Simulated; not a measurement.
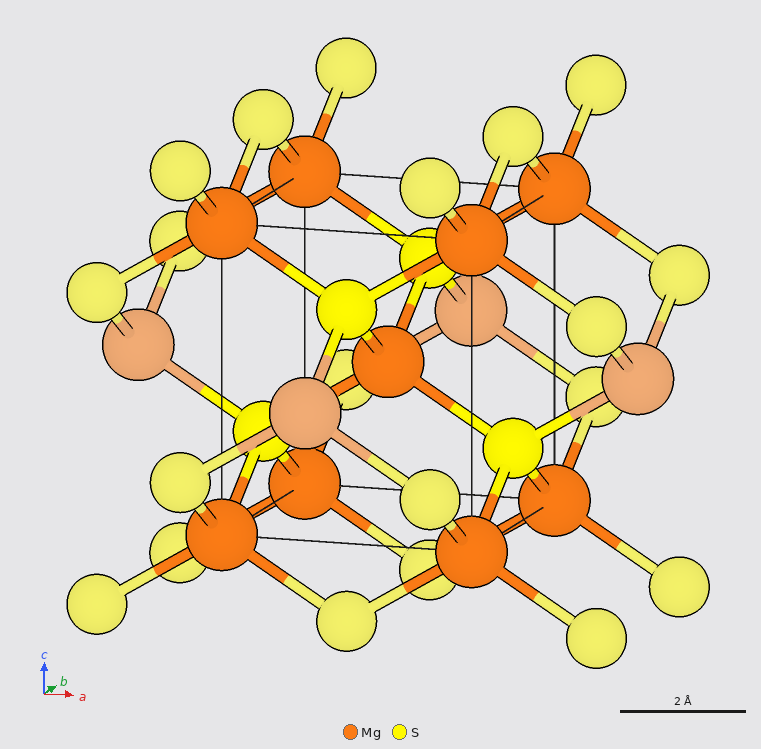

Drawn in the ball-and-stick manner and seen slightly off an axis. The conventional unit cell is outlined; an atom on or near a face, edge or corner is repeated at each equivalent position. Periodic images bonded to atoms of the box are shown as well, in fainter colours.

MgS, space group I-4m2 (No. 119), a = 4.238 Å, b = 4.238 Å, c = 5.129 Å, α = 90.00°, β = 90.00°, γ = 90.00°. Starting structure: a structure type filled with these elements by a generator (whether the compound takes this form wasn't checked). The cell was then strained or its atoms displaced on purpose. An electronic-structure calculation with the program was run on it.

This one geometry was computed with an electronic-structure code (DFT, plane waves, PAW) at three levels of theory: HSE06, r2SCAN and PBE. It was relaxed with r2SCAN and then strained.

Question: How does the band gap change with the level of theory?

Answer: PBE: a gap of 3.10 eV, direct; r2SCAN: a gap of 3.77 eV, direct; HSE06: a gap of 4.14 eV, direct.

Question: Collect the results in a table.

Answer:
| level | cutoff (eV) | k-mesh of the run's cell | gap (eV) | pressure (GPa) |
| --- | --- | --- | --- | --- |
| HSE06 | 420 | 6×6×6 | 4.14 | -1.5 |
| r2SCAN | 500 | 8×8×8 | 3.77 | -1.5 |
| PBE | 420 | 8×8×8 | 3.10 | -0.5 |

Gaps are taken on the k-mesh, the band path or extra points of each run.

Wall times with 2 atoms in the input: PBE single point, 0.73 s; r2SCAN single point, 1.3 s; HSE06 single point, 12 s. They ran on 4 threads (processor not recorded). Launch command: `dft run input.yaml --threads 4 --pin off --max-ram 3686MiB --backend cpu --events-out ev --progress --plain --runs-dir out`. The times give a sense of scale, and aren't a controlled comparison. The program was a development build.
